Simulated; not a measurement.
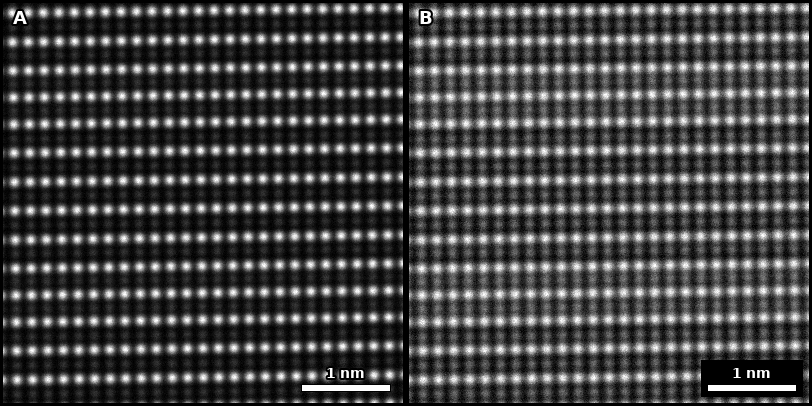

Two simulated images of the same area of ZrS (P-3m1, No. 164) along [210], with a probe of 0.97 Å. One is incoherent Z contrast (Z^1.7 per atom), the other the projected potential of neutral atoms blurred by the probe (iDPC-like, thin sample). Brightness is counted from the darkest point of the image. Shot noise was added. Model: coordinates from a relaxation with DFT PBE, scalar-relativistic, plane waves, PAW; the starting structure was generated, so it need not be a known form of this composition.

Which panel is which, and how can one tell?

Answer. A is the Z-contrast image and B the potential image. The columns of 1 S per repeat reach about 19 % of the brightest peak (1 Zr) in A but about 42 % in B, mainly since the potential grows much more slowly with atomic number.

The PBE cell relaxation behind this (14 atoms in its input) took 2.8 min on one thread of Intel Xeon 6975P-C (Granite Rapids), with a peak memory of 0.92 GiB. The host was shared, and the program was a development build.
